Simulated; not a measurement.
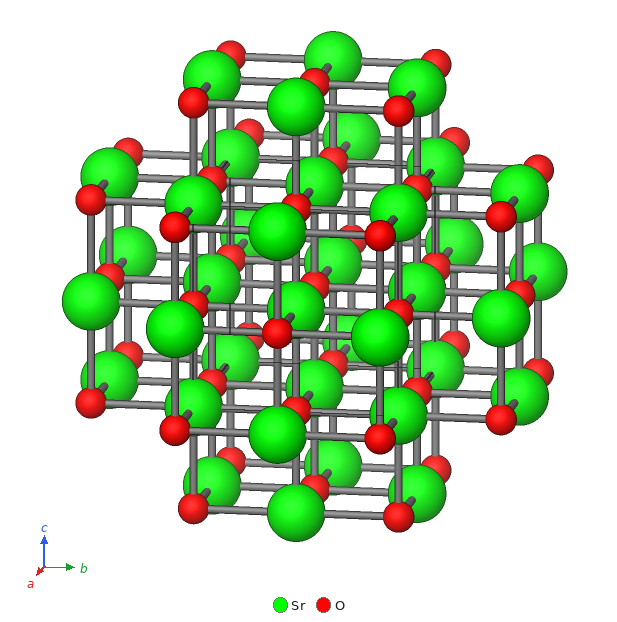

A ball-and-stick picture of a crystal structure, seen slightly off an axis. Lines trace the edges of the conventional unit cell. Bonded atoms from the next cells complete the picture.

SrO, rock salt (NaCl type), space group Fm-3m (No. 225), a = 5.160 Å, b = 5.160 Å, c = 5.160 Å, α = 90.00°, β = 90.00°, γ = 90.00°. Starting structure: a structure type filled with these elements by a generator (whether the compound takes this form wasn't checked). Earlier steps of the study may have refined or changed the cell and positions. It went into a calculation with the program.

This one geometry was computed with an electronic-structure code (DFT, plane waves, PAW) at four levels of theory: r2SCAN, PBE, r2SCAN with spin-orbit coupling and HSE06. It was relaxed beforehand with r2SCAN.

> Which level gives the highest pressure at this volume, and what does that say about its equilibrium volume?

Highest: PBE (1.8 GPa), which points to the largest equilibrium volume. Lowest, with the smallest volume: r2SCAN (0.0 GPa), r2SCAN with spin-orbit coupling (0.0 GPa) and HSE06 (-0.3 GPa). Levels within 0.5 GPa of each other can't be told apart.

> How does the band gap change with the level of theory?

PBE: a gap of 3.32 eV, indirect; r2SCAN with spin-orbit coupling: a gap of 3.78 eV, indirect; r2SCAN: a gap of 3.80 eV, indirect; HSE06: a gap of 4.79 eV, indirect.

> Collect the results in a table.

| level | cutoff (eV) | k-mesh of the run's cell | gap (eV) | pressure (GPa) |
| --- | --- | --- | --- | --- |
| r2SCAN | 500 | 8×8×8 | 3.80 | 0.0 |
| PBE | 420 | 8×8×8 | 3.32 | 1.8 |
| r2SCAN with spin-orbit coupling | 500 | 8×8×8 | 3.78 | 0.0 |
| HSE06 | 420 | 6×6×6 | 4.79 | -0.3 |

Gaps are taken on the k-mesh, the band path or extra points of each run.

Timing: 4 timed runs behind this (inputs of 2 atoms) needed 0.61 to 9.5 s of wall time each, on 2 threads of AMD EPYC 7R13 (Zen 3), plus one NVIDIA H100 GPU for 2 of the runs. For example: PBE single point, 0.61 s on 2 threads; r2SCAN single point, 1.2 s on 2 threads; HSE06 single point, 9.5 s on one NVIDIA H100 GPU, with 2 threads. The times give a sense of scale, and aren't a controlled comparison. The hosts were shared, so the times are rough. The program was a development build.
